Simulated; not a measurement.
# YbZn₃: 9 runs along one coordinate

System: YbZn₃ (Pm-3m, 4 atoms in the cell).
Method: DFT PBE, scalar-relativistic, plane waves, PAW, no spin polarisation.

The 9 runs differ only in the geometry, by an even scaling of the cell at fixed fractional positions. The structure was built on a prototype by a generator; it need not be a known phase.

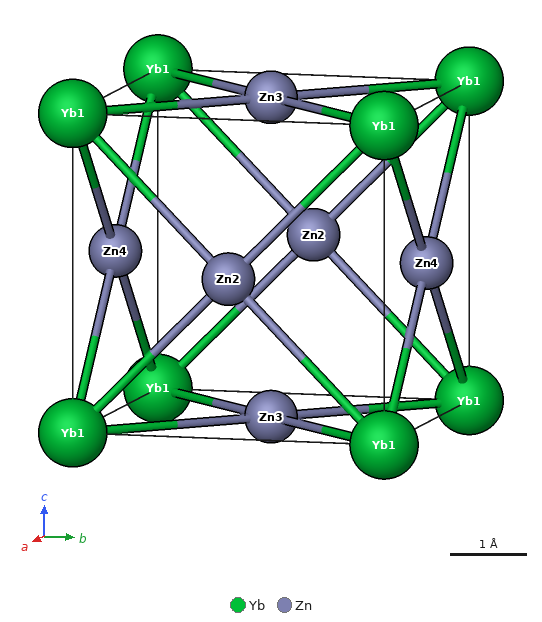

Figure 1. The structure of run 5 (ball-and-stick view of the cell of the calculation, seen slightly off an axis; atoms are numbered from 1 in the order of the input). An atom can appear more than once, as a periodic image.

**Input of run 5**
```yaml
crystal:
  lattice:
    - [4.2527568683, 0.0, 0.0]
    - [0.0, 4.2527568683, 0.0]
    - [0.0, 0.0, 4.2527568683]
  atoms:
    - { symbol: Yb, position: [0.0, 0.0, 0.0] }
    - { symbol: Zn, position: [0.0, 0.5, 0.5] }
    - { symbol: Zn, position: [0.5, 0.5, 0.0] }
    - { symbol: Zn, position: [0.5, 0.0, 0.5] }
basis:
  ecutwfc: 420
  ecutrho_ratio: 4
kpoints:
  mp_grid: { grid: [8, 8, 8] }
hamiltonian:
  xc: pbe
scf:
  occupations: { method: gaussian, width: 0.05 }
output:
  forces: true
  stress: true
  eigenvalues: true
```

Command:
```bash
dft run input.yaml --threads 2 --pin off --max-ram 2662MiB --backend cpu --events-out ev --progress --plain --runs-dir out
```

Lattice vectors (Å) and fractional positions of run 5:
```
   4.252757    0.000000    0.000000
   0.000000    4.252757    0.000000
   0.000000    0.000000    4.252757
Yb  0.000000  0.000000  0.000000
Zn  0.000000  0.500000  0.500000
Zn  0.500000  0.500000  0.000000
Zn  0.500000  0.000000  0.500000
```

Run 4 differs from it as follows:
```diff
-    - [4.2527568683, 0.0, 0.0]
-    - [0.0, 4.2527568683, 0.0]
-    - [0.0, 0.0, 4.2527568683]
+    - [4.2400095319, 0.0, 0.0]
+    - [0.0, 4.2400095319, 0.0]
+    - [0.0, 0.0, 4.2400095319]
```

**Results, with one run withheld**

```csv
run,volume per atom (Å³),"free energy per atom, from the lowest run given (meV)",pressure (GPa)
1,18.542,10.17,3.18
2,18.743,6.61,2.51
3,18.836,5.23,2.21
4,19.056,?,?
5,19.229,1.27,1.05
6,19.621,0.00,0.01
7,20.014,1.11,−0.90
8,20.995,12.60,−2.76
9,21.583,24.36,−3.62
```

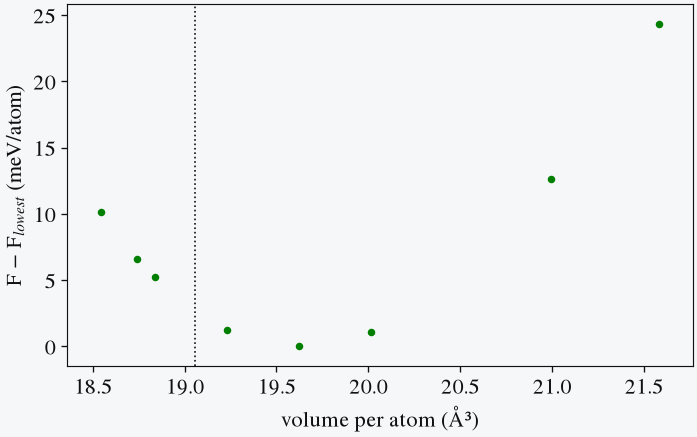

Figure 2. Free energy per atom of the runs given; the dotted line marks run 4.

Fit the runs given and predict run 4.

A cubic polynomial in V^(−2/3) (the Birch–Murnaghan form), fitted to the 8 runs given, misses them by at most 0.01 meV per atom. With x = V^(−2/3) − 0.13732 Å⁻², it reads F = 0.0037861 − 82.539 x + 3.5327e+05 x² + 1.3548e+06 x³ (meV per atom). At run 4 it gives 2.66 meV per atom, and the run itself gives 2.66. The slope of the fit gives a pressure −dF/dV of 1.54 GPa there, and the run prints 1.54 GPa. The fit has its minimum at 19.627 Å³ per atom, where V d²F/dV² gives 48.5 GPa: the bulk modulus at this level, since symmetry fixes the shape and the positions.

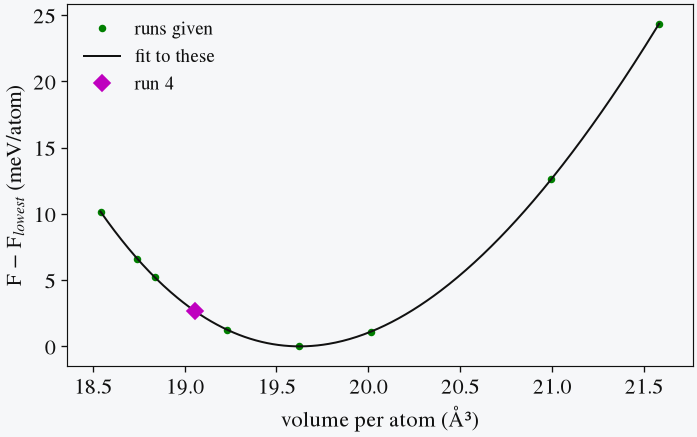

Figure 3. The fit and the withheld run.

**Output, shortened to warnings, some set-up lines, iterations and results (run 4)**
```
Basis set: ecut = 420 eV, 1503 PW (Γ), exchange–correlation on 60×60×60 points (8 copies of the dense FFT grid, shifted against one another)
Symmetry: 48 space group operations
k-points: 35 of 512
Initial density: superposition of atomic densities (neutral atoms: chi_scale 0, normalization atom), corrected by the library's trained network
[...]
SCF iter   1: F=—  HF=-23752.702724 eV  |F-HF|=—  |Δ(HF+E_count)|=         —  Δρ=1.21e-2  dr2=9.39e-2  ethr=1.77e-3  ⟨swp⟩=6.3  Hψ=5114  notcnv=0
SCF iter   2: F=—  HF=-23752.695126 eV  |F-HF|=—  |Δ(HF+E_count)|=   7.60e-3  Δρ=3.88e-3  dr2=9.98e-3  ethr=1.57e-4  ⟨swp⟩=2.0  Hψ=2576  notcnv=0  defer=12
SCF iter   3: F=—  HF=-23752.694149 eV  |F-HF|=—  |Δ(HF+E_count)|=   9.76e-4  Δρ=7.58e-4  dr2=6.43e-4  ethr=1.66e-5  ⟨swp⟩=1.1  Hψ=1304  notcnv=0  defer=12
SCF iter   4: F=—  HF=-23752.693952 eV  |F-HF|=—  |Δ(HF+E_count)|=   1.97e-4  Δρ=2.72e-4  dr2=7.24e-5  ethr=1.07e-6  ⟨swp⟩=2.0  Hψ=2278  notcnv=0  defer=12
SCF iter   5: F=—  HF=-23752.693970 eV  |F-HF|=—  |Δ(HF+E_count)|=   1.75e-5  Δρ=1.95e-4  dr2=3.51e-5  ethr=1.21e-7  ⟨swp⟩=2.0  Hψ=2269  notcnv=0  defer=12
SCF iter   6: F=—  HF=-23752.693975 eV  |F-HF|=—  |Δ(HF+E_count)|=   5.38e-6  Δρ=1.20e-4  dr2=1.47e-5  ethr=5.85e-8  ⟨swp⟩=2.0  Hψ=1855  notcnv=0  defer=12
SCF iter   7: F=—  HF=-23752.693969 eV  |F-HF|=—  |Δ(HF+E_count)|=   6.09e-6  Δρ=4.55e-5  dr2=1.17e-6  ethr=2.45e-8  ⟨swp⟩=2.2  Hψ=2208  notcnv=0  defer=12
SCF iter   8: F=—  HF=-23752.693969 eV  |F-HF|=—  |Δ(HF+E_count)|=   1.65e-7  Δρ=2.65e-5  dr2=5.89e-7  ethr=1.95e-9  ⟨swp⟩=2.1  Hψ=2078  notcnv=0  defer=12
SCF iter   9: F=-23752.693969 eV  HF=-23752.693969 eV  |F-HF|=7.71e-9  |Δ(HF+E_count)|=   2.52e-8  Δρ=4.33e-6  dr2=1.65e-8  ethr=1.67e-10  ⟨swp⟩=7.6  Hψ=6460  notcnv=0
SCF 1 converged in 9 iterations: F = -23752.693969 eV  dr2 = 1.65e-8
SCF converged after 9 iterations
Free energy (F): -23752.693969 eV
Harris-Foulkes:  -23752.693969 eV  (|F-HF|=7.71e-9)
Internal energy: -23752.688032 eV  (E = F + TS)
E sigma→0 (E₀):  -23752.691001 eV
Entropy (-TS):   -0.005937 eV (-1.484 meV/atom)
Fermi energy:    11.275315 eV
--- Per-component energies (eV) ---
  E_band       = 191.847788
  E_kinetic    = 753.615562
  E_local      = -10591.020555  (includes V_loc(G=0)·N_el)
  E_nonlocal   = 2369.732091
  E_hartree    = 4535.464832
  E_xc         = -578.949336
  E_vxc        = -364.202001  (∫ρ·V_xc dr)
  E_paw        = -12821.158193  (= ΣΔE_a)
  E_vpaw       = -1047.218650  (= ΣTr[D̂ρ^β])
  E_aug_tail   = -0.001047  (compensation charges beyond the density's cutoff)
  E_ewald      = -7420.371386
  E_smearing   = -0.005937  (= −TS)
  E_closure    = -0.000000  (closes the sum)
  Σ components = -23752.693969   (vs F -23752.693969, Δ=0.00e0)
--- Forces (eV/Å), atoms counted from 1 ---
  atom   1  Yb    -0.00000000     0.00000000     0.00000000
  atom   2  Zn     0.00000000     0.00000000    -0.00000000
  atom   3  Zn     0.00000000     0.00000000     0.00000000
  atom   4  Zn    -0.00000000    -0.00000000    -0.00000000
  max |Σ_I F_I| component: 1.03e-29 eV/Å
--- Stress (GPa, compression-positive) ---
        1.541099       0.000000       0.000000
        0.000000       1.541099       0.000000
        0.000000       0.000000       1.541099
  P = ⅓ Tr σ = 1.5411 GPa (15.411 kbar)
```

Time and hardware: 9 timed runs behind this (PBE single point; inputs of 4 atoms) needed 2.9 to 3.5 s of wall time each (median 3.2 s), on 2 threads of Arm Neoverse V2. The hosts were shared, so the times are rough. The program was a development build.
